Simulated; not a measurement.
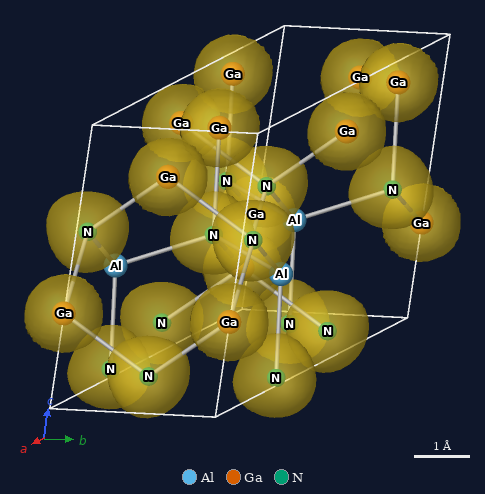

Figure. AlGa₃N₄. Isosurface of the valence electron density at 1 e/Å³ (yellow), seen slightly off an axis. Sticks mark near contacts.

Space group Cm; a cell that goes back to a database of computed crystals (as listed there, or changed since), not necessarily the ambient phase; started from the MgZn3O4-8 prototype, which need not be the ambient phase.

The calculation used DFT, r2SCAN+rVV10, plane waves, PAW.

In a PAW calculation such maps are meaningful between the atoms, not at the nuclei.

What does this surface tell about the bonding?

Answer. At this value the density breaks into separate islands; it holds about 65 % of the electrons treated as valence (semicore included). It bridges none of the near contacts. It is pinched off along the shortest Al–N (1.89 Å) and Ga–N (1.93 Å) contacts. On the grid the lowest density along these lines, outside the cores, is 0.58 e/Å³ (Al–N, 1.89 Å) and 0.74 e/Å³ (Ga–N, 1.93 Å).

Run time: the r2SCAN+rVV10 single point behind this (8 atoms in its input) needed 49 s (wall time) on 4 threads of Arm Neoverse V1, with a peak memory of 1.1 GiB. The host was shared, and the program was a development build.
